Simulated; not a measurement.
System: PaO, space group Fm-3m (No. 225) (cell built by us, not taken from a database).

Input of the run:
```
crystal:
  lattice:
    - [0.0, 2.5175707835, 2.5175707835]
    - [2.5175707835, 0.0, 2.5175707835]
    - [2.5175707835, 2.5175707835, 0.0]
  atoms:
    - { symbol: Pa, position: [0.5, 0.5, 0.5], spin: 0.96 }
    - { symbol: O, position: [0.0, 0.0, 0.0] }
basis:
  ecutwfc: 420
  ecutrho_ratio: 4
kpoints:
  mp_grid: { grid: [10, 10, 10] }
hamiltonian:
  xc: pbe
  hubbard: { sites: [{ species: Pa, l: f, u_eff: 3.0 }] }
scf:
  occupations: { method: gaussian, width: 0.05 }
  lower_state_search: "off"
output: {}
magnetization:
  spin_polarized: true
phonons:
  method: fd
  supercell: [2, 2, 2]
  qpath:
    path:
      - [[0.0, 0.0, 0.0], [0.5, 0.0, 0.5], [0.625, 0.25, 0.625]]
      - [[0.375, 0.375, 0.75], [0.0, 0.0, 0.0], [0.5, 0.5, 0.5], [0.5, 0.25, 0.75], [0.5, 0.0, 0.5]]
    npoints: 6
  temperatures: { t_min: 0, t_max: 1000, t_step: 100 }
checkpoint:
  read: start.run
  write: ck
  compress: false
  write_wavefunctions: false
  write_every: 100000
```

Method: plane-wave density functional theory, PAW datasets, Gaussian smearing 0.05 eV: harmonic lattice thermodynamics at fixed volume from displacements in the supercell given; kB is Boltzmann's constant. Level: PBE+U, collinear spin, no spin-orbit coupling. Hubbard U_eff: Pa 3 eV. The state reached is ferromagnetic.

- PAW set: soft_2
- wave cutoff: 420 eV
- symmetry use: detected
- k mesh of unit cell: 10×10×10
- supercell: (2, 2, 2)

Predict the phonon free energy, phonon entropy and phonon heat capacity against temperature. The temperature takes the values 100, 200, 300, 400, 500, 600, 700, 800, 900, 1000 K.

The phonon free energy falls from 37 meV/atom at temperature 100 K to −343 meV/atom at 1000 K. The phonon entropy rises from 1.140 kB/atom at temperature 100 K to 7.010 kB/atom at 1000 K. The phonon heat capacity rises from 1.539 kB/atom at temperature 100 K to 2.969 kB/atom at 1000 K. The zero point phonon energy is 40.5 meV/atom.

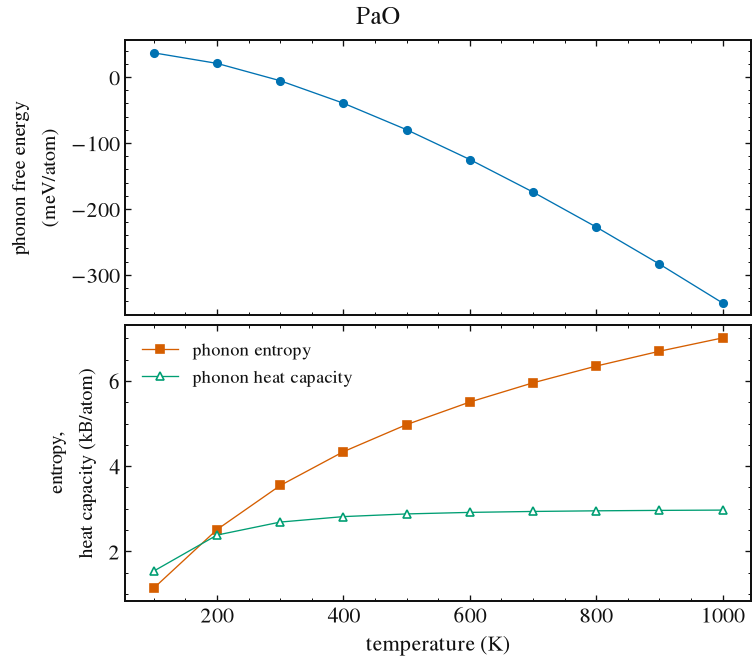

Limits of the calculation: a metal or a gap under 0.1 eV, low and unstable modes depend on mesh and smearing; filled bands differ between k-points; state of the open shells carried from another run.

Timing: the PBE+U phonon run behind this took 8 min of wall time on 4 threads (processor not recorded). The program was a development build.
